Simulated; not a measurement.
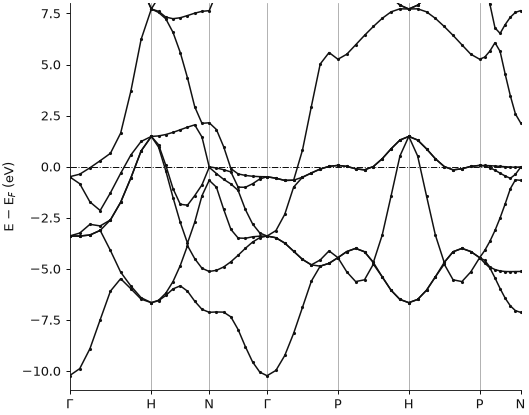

Band structure. Energies are counted from the Fermi level. The path runs straight from each named point to the next.

**Which of these calculations gave it?**
A. Ir, space group Im-3m (No. 229), 1 atom in the cell; PBE
B. NaI, space group F-43m, 2 atoms in the cell; PBE+SOC
C. C, space group Fd-3m, 2 atoms in the cell; LDA

A. A metal: 4 bands cross the Fermi level along this path. A body-centred cubic lattice: the path Γ–H–N–Γ–P–H–P–N runs through the special points of its Brillouin zone.

Computed with an electronic-structure code: DFT, PBE, PAW with the program's default frozen-core files, scalar-relativistic, no spin polarisation, 19×19×19 k mesh, 420 eV cutoff, Fermi-Dirac smearing of 0.08 eV.

Spin-orbit coupling is left out, which matters for Ir.

Run times: 3 timed runs behind this took 5.5 to 29 s of wall time each, on one thread (processor not recorded). The program was a development build.
